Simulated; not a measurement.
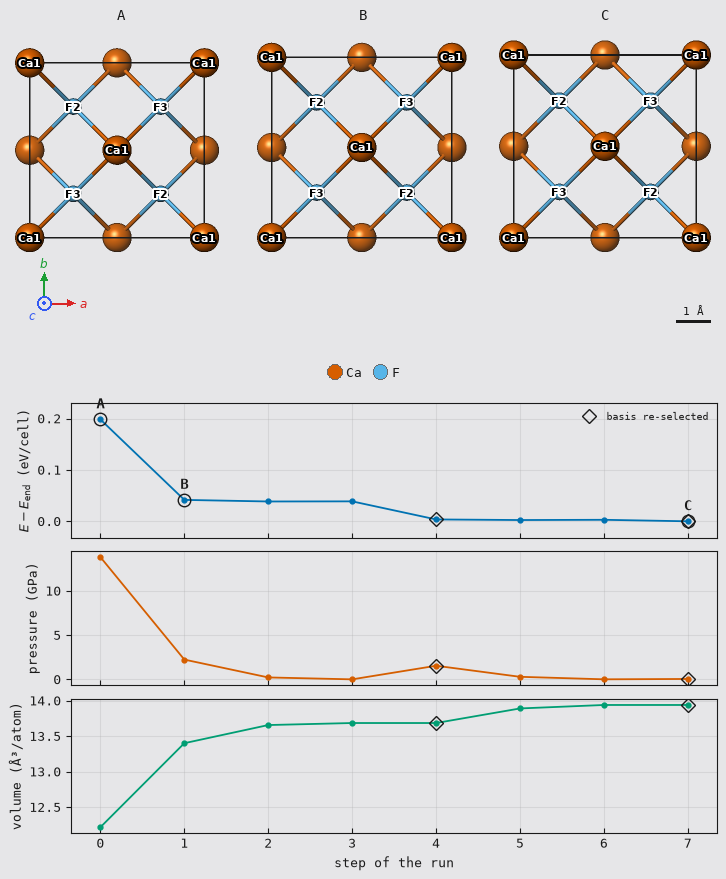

Frames of a relaxation of crystalline CaF₂ (built on the fluorite type), marked on the history of the run. Style: ball-and-stick. Shown: the conventional cell (4 times the calculation's cell), along the c axis. Lengths and directions refer to the drawn axes.

Theory: DFT, PBE, plane waves, PAW. Set-up: plane-wave cutoff 420 eV; k-point mesh 8 × 8 × 8; occupations fermi dirac; smearing width 0.02 eV; no spin polarisation; cell and atoms relaxed; force threshold 0.005 eV/Å.

Question: What happens along the run?

Answer: Over 5 accepted moves (7 points after the start) the energy falls by 0.198 eV per cell of the calculation. All forces vanish by symmetry, so only the cell relaxes. Pressure: 13.81 GPa at the start and 0.05 GPa at the end. At 2 points the geometry stayed and the basis and grid were re-selected for the new cell (energy shift of 35.2 meV per cell of the calculation at most each time). The atoms keep their places relative to the cell (all moves are under 0.005 Å). Cell: a = b = c 5.273 → 5.510 Å (+4.5 %). Volume +14.1 %. Among the contacts that change: Ca1–F2 2.283 → 2.386 Å. The space group stays Fm-3m (No. 225). The run took 2.7 s on 4 threads of Arm Neoverse V1, with other jobs on the host, peak memory 0.3 GiB. Energy changes below include the shifts from bases selected anew. From step 0 to 1: volume +9.7 %, energy −0.157 eV per cell of the calculation. From step 1 to 7: volume +4.0 %, energy −41.7 meV per cell of the calculation.

| step | E − E(0), meV/atom | pressure, GPa | volume, Å³/atom | note |
| --- | --- | --- | --- | --- |
| 0 | 0.00 | 13.81 | 12.217 |  |
| 1 | -52.19 | 2.24 | 13.401 |  |
| 2 | -53.22 | 0.22 | 13.656 |  |
| 3 | -53.14 | 0.00 | 13.685 |  |
| 4 | -64.87 | 1.54 | 13.685 | same geometry, new basis |
| 5 | -65.26 | 0.29 | 13.890 |  |
| 6 | -65.10 | 0.01 | 13.939 |  |
| 7 | -66.08 | 0.05 | 13.939 | same geometry, new basis |
